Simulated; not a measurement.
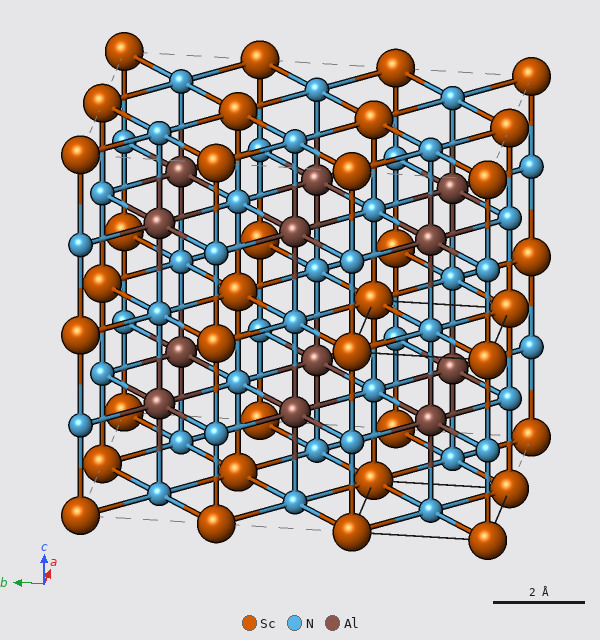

Structure drawing (ball-and-stick), viewed from a general direction. The solid frame is a single simulation cell within a 2×3×2 block.

Full input:
```yaml
crystal:
  lattice:
    - [3.0446085438, 0.0, 0.0]
    - [0.0, 3.0446085438, 0.0]
    - [0.0, 0.0, 4.3189807876]
  atoms:
    - { symbol: Sc, position: [0.0, 0.0, 0.0] }
    - { symbol: "N", position: [0.0, 0.0, 0.5] }
    - { symbol: Al, position: [0.5, 0.5, 0.5] }
    - { symbol: "N", position: [0.5, 0.5, 0.0] }
kpoints:
  mp_grid: { grid: [6, 6, 4] }
  band_path:
    path:
      - [0.0, 0.0, 0.0]
      - [0.0, 0.5, 0.0]
      - [0.5, 0.5, 0.0]
      - [0.0, 0.0, 0.5]
      - [0.0, 0.5, 0.5]
      - [0.5, 0.5, 0.5]
    npoints: 1
hamiltonian:
  xc: hse06
scf:
  occupations: { method: fixed }
  n_extra_bands: 5
output:
  forces: true
  stress: true
  eigenvalues: true
```

The calculation used an electronic-structure code, DFT, HSE06, plane waves, PAW, with an energy cutoff of 420 eV, 6×6×4 k-points, no spin polarisation.

Question: Is the electronic structure metallic or gapped?

Answer: A semiconductor at this level, with a gap of 1.84 eV, direct.

Question: Would the cell expand or shrink if it could?

Answer: The computed pressure is -1.6 GPa (stretched: it would shrink).

The structure comes from a structure type filled with these elements by a generator (whether the compound takes this form wasn't checked). Earlier steps of the study may have refined or changed the cell and positions. It was the input of a calculation with the program.

Timing: the HSE06 single point behind this (4 atoms in its input) took 60 s (wall time) on 2 threads (processor not recorded). The program was a development build.
